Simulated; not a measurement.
## Electronic structure of Cu3O in real space

```
Cu O
1.0
     4.78016    0.00000    0.00000
    -2.39008    4.13974    0.00000
     0.00000    0.00000    2.40447
Cu O
3 1
Direct
  0.50000 0.00000 0.50000
  0.00000 0.50000 0.50000
  0.50000 0.50000 0.50000
  0.00000 0.00000 0.00000
```

Space group P6/mmm; a structure generated by program, which may or may not match a known phase; computed without spin polarisation.

Level of theory: DFT PBE, scalar-relativistic, plane waves, PAW.

In a PAW calculation such maps are meaningful between the atoms, not at the nuclei.

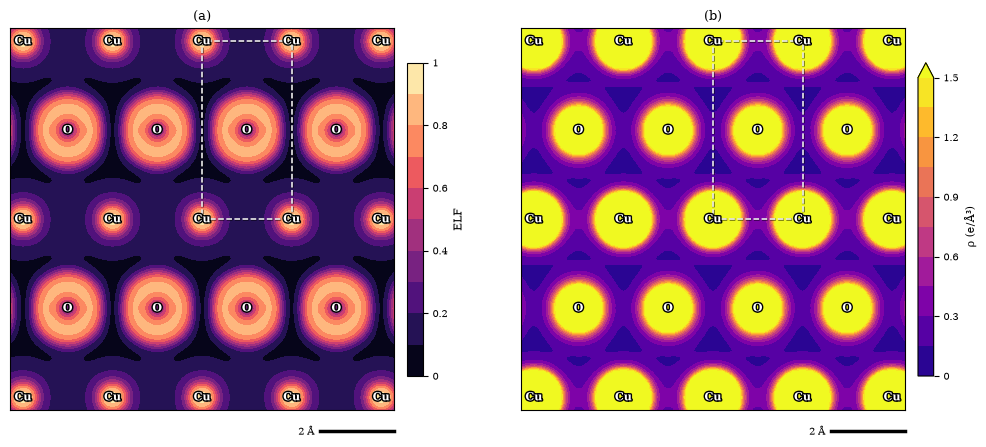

Figure 1. (a) ELF; (b) valence electron density on the (11̄0) plane of the conventional cell.

> What does the map show?

- The section cuts through Cu and O sites.
- Cu–Cu (2.40 Å): ρ is about 0.34 e/Å³ halfway; the ELF is about 0.20 at the midpoint; no localised pair shows between them.
- Cu–O (2.68 Å): ρ is about 0.15 e/Å³ halfway; the ELF is about 0.10 at the midpoint; no localised pair shows between them.
- Between the atoms the lowest density in this plane is 0.11 e/Å³.
- The features right at Cu lie inside the PAW spheres, where the map follows smoothed inner orbitals and isn't to be read closely.

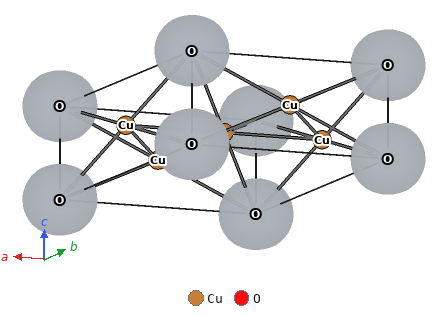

Figure 2. Isosurface of the electron localisation function at 0.6 (grey), seen at an oblique angle. Only the valence region is drawn (cores and ρ < 0.01 e/Å³ removed). Sticks mark near contacts.

> What do the ELF domains correspond to?

The ELF exceeds this value in one region wrapped around O (its valence shell), counted in one cell of 4 atoms. Any copies at cell faces, edges or corners count once. Along the contacts the grid gives the following. Cu–Cu (2.39 Å): the ELF is about 0.20 at the midpoint (no shared electron pair shows on this line).

> Does the calculation give a band gap?

It has no gap at the Fermi level in this calculation; for some compounds with open d or f shells that is a failure of the functional, or of the magnetic order tried, and not a property.

A run of the PBE cell relaxation behind this (4 atoms in its input) took 92 s on one thread of Arm Neoverse V2, with a peak memory of 0.51 GiB. Command: `dft run input.yaml --threads 1 --pin off --max-ram 2560MiB --backend cpu --events-out ev --progress --plain --runs-dir out`. The host was shared, and the program was a development build.
